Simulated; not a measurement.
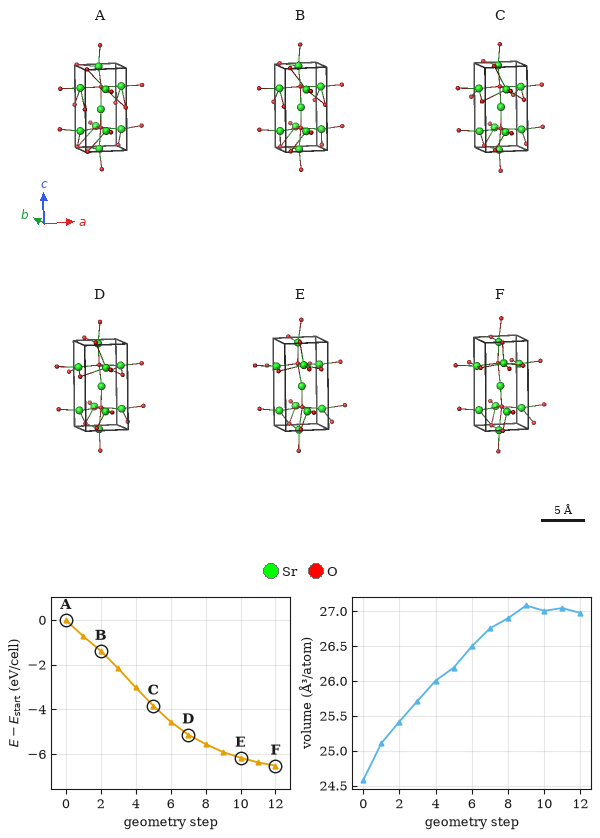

Frames of a relaxation of a crystal of Sr3O2 (a generated structure, set up in P1) (coarse preliminary run), marked on the history of the run. Style: ball-and-stick. Shown: the cell of the calculation, reduced to other axes, slightly off an axis. Lengths and directions refer to the drawn axes.

Computed with an electronic-structure code, DFT PBE, scalar-relativistic, plane waves, PAW. Set-up: plane-wave cutoff 420 eV; k-point mesh 4 × 4 × 2; occupations gaussian; smearing width 0.2 eV; no spin polarisation; cell and atoms relaxed; force threshold 0.025 eV/Å; at most 60 steps.

Question: What happens along the run?

Answer: The run was cut off at its time limit before the relaxation converged, so the last structure is only a point on the way. After 12 geometry steps the energy has fallen by 6.515 eV per cell of the calculation. Largest force component: 2.5 eV/Å at the start, 0.2 eV/Å at the end. Pressure: 1.76 GPa at the start and 0.05 GPa at the end. An O atom moves most relative to the cell: 2.14 Å along [−1 0 2]. Largest moves by element: O 2.14 Å, Sr 0.63 Å. The drawn cell changes as follows: a 5.007 → 5.161 Å (+3.1 %), b 5.018 → 5.004 Å (−0.3 %), c 9.789 → 10.488 Å (+7.1 %), α 88.2° → 86.1°, β 89.1° → 88.2°, γ 89.6° → 92.8°; the volume changes by +9.7 %. Some distances before and after: O–Sr 3.346 → 2.343 Å, O–Sr 3.388 → 2.468 Å, O–Sr 3.319 → 2.427 Å, O–Sr 3.364 → 2.520 Å. New near contacts form: O–Sr (3.47 → 2.82 Å), O–Sr (3.48 → 2.67 Å). Bond angles that change, for instance: Sr–O–Sr 93.9° → 78.1°, O–Sr–O 92.0° → 76.9°, Sr–O–Sr 92.7° → 107.3°. The space group stays P1 (No. 1). From step 0 to 2: an O atom moves most (0.39 Å), volume +3.4 %, energy −1.382 eV per cell of the calculation. From step 2 to 5: an O atom moves most (0.58 Å), volume +3.0 %, energy −2.449 eV per cell of the calculation. From step 5 to 7: an O atom moves most (0.41 Å), volume +2.1 %, energy −1.291 eV per cell of the calculation. From step 7 to 10: an O atom moves most (0.57 Å), volume +0.9 %, energy −1.039 eV per cell of the calculation. From step 10 to 12: O atoms move most (0.39 Å), volume −0.1 %, energy −0.356 eV per cell of the calculation.

Time and hardware: the PBE cell relaxation behind this (10 atoms in its input) was stopped at its time limit after 6.7 min of wall time on one thread of Arm Neoverse V1, with a peak memory of 0.49 GiB. The command was `dft run input.yaml --threads 1 --pin off --max-ram 2048MiB --backend cpu --events-out ev --progress --plain --runs-dir out`. The host was shared, and the program was a development build.
